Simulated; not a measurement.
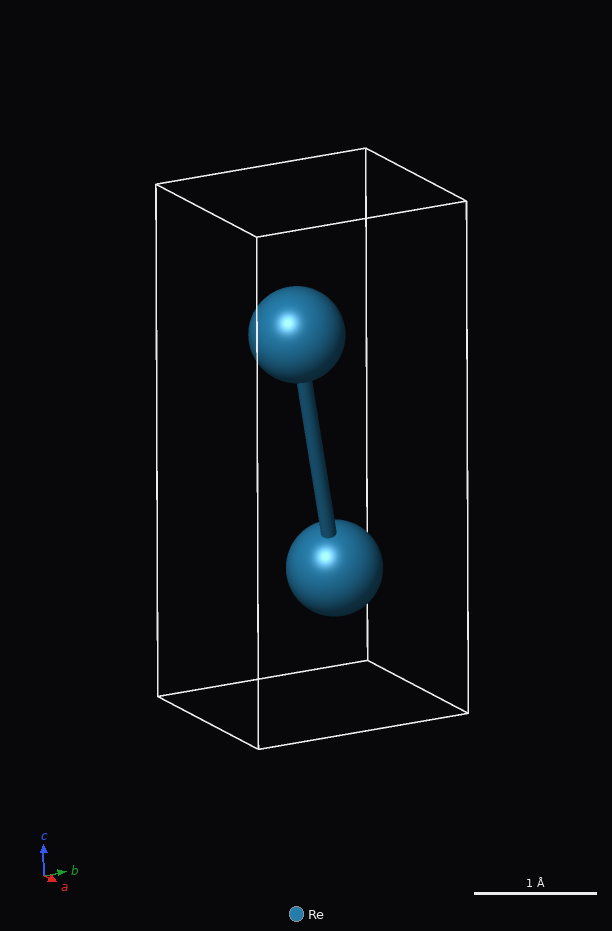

Ball-and-stick representation of a periodic structure, projected slightly off an axis. The edges of the unit cell are marked. Cell: a = 2.63 Å, b = 2.60 Å, c = 4.29 Å, α = 90.60°, β = 90.64°, γ = 119.78°.

About the cell: it is a known structure type with the cell strained and the atoms shaken on purpose, and it is unrelaxed. A calculation with the program used it as input.

Notes on the structure:

The element is rhenium. Strictly the space group is P-1 (No. 2, within 0.01 Å). It is a distorted form of a primitive hexagonal structure, space group P6_3/mmc (No. 194) within 0.25 Å: hexagonal close-packed (Mg type). The cell holds two atoms. Re is linked to twelve Re in an anticuboctahedral arrangement at about 2.6 to 2.7 Å. The bonds build a three-dimensional framework.

Run with an electronic-structure code, DFT, PAW plane waves, HSE06, spin-orbit and these settings: a kinetic-energy cutoff of 420 eV, 5×5×3 k-mesh, Fermi-Dirac smearing of 0.1 eV, no moments seeded, so the run stays non-magnetic, spinor wavefunctions.

Predict the gap.

No gap: in this calculation bands cross the Fermi level.

Is the structure in equilibrium?

No. The largest force is 0.83 eV/Å, on Re. The pressure is 69.6 GPa, so the cell would expand.

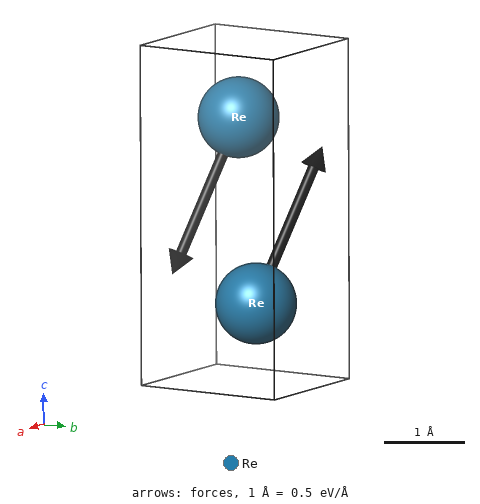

The forces as arrows. The run's cell of 2 atoms is drawn in a reduced setting, so axes and origin can differ from the first picture.

The run behind this (2 atoms in its input) took 47 s on 2 threads of AMD EPYC 9R45 (Zen 5), with a peak memory of 1.3 GiB. Launch command: `dft run input.yaml --threads 2 --pin off --max-ram 5120MiB --backend cpu --events-out ev --progress --plain --runs-dir out`. The host was shared, so the time is rough. The program was a development build.
